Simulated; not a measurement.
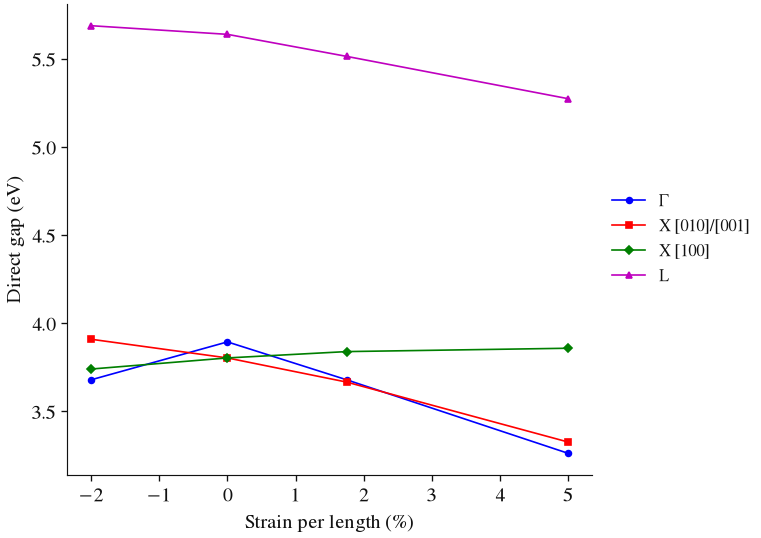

Direct gap at each named k point. The names follow the standardised cell of this lattice; in reduced coordinates of the cell that was run, L is (0.5, 0.5, 0.5).

System: fluorite-type ZrO2, space group Fm-3m, 3 atoms in the primitive cell, relaxed with r2SCAN; unstrained, cubic a = 5.089 Å. The cell is strained along x with the other two lengths held; symmetry fixes the atoms. Points keep the names and reduced coordinates of the unstrained primitive cell. Method: PBE, built-in PAW set, no spin polarisation, no spin-orbit coupling, 8×8×8 k mesh, 420 eV cutoff.

How does each gap move from −2 % to +5 %?

Answer. Γ goes from 3.68 through a maximum of 3.89 eV near 0 % to 3.26 eV, X [010]/[001] falls by 0.58 eV, X [100] rises by 0.12 eV and L falls by 0.42 eV.

How fast do these gaps move with strain?

Answer. Straight lines through the points have slopes of −85 at X [010]/[001], +16 at X [100] and −61 at L (meV for each 1 % of strain). The points bend away from straight lines by up to 0.04 eV, so these are means over the range. No slope is given for Γ, where the curve bends too much.

The values:
```
 strain  Γ (eV)  X [010]/[001] (eV)  X [100] (eV)  L (eV)
   −2 %    3.68                3.91          3.74    5.69
    0 %    3.89                3.80          3.80    5.64
+1.75 %    3.68                3.67          3.84    5.51
   +5 %    3.26                3.33          3.86    5.27
```

The smallest gap over all k points computed is 3.17, 3.36, 3.16 and 2.77 eV in turn; it lies up to 0.51 eV under the lowest value plotted. LDA, GGA and most meta-GGA functionals understate gaps. The cell was built by a generator and needn't be a form met in nature. The usual form of ZrO2 is monoclinic (baddeleyite).

Time and hardware: 4 timed runs behind this (PBE single point; inputs of 3 atoms) took 0.26 to 3.1 s of wall time each, on 2 to 4 threads of AMD EPYC 9R45 (Zen 5) or Intel Xeon 6975P-C (Granite Rapids), where recorded. Launch command of the longest: `dft run input.yaml --threads 2 --pin off --max-ram 2211MiB --backend cpu --events-out ev --progress --plain --runs-dir out`. Some hosts were shared, so the times are rough. The program was a development build.
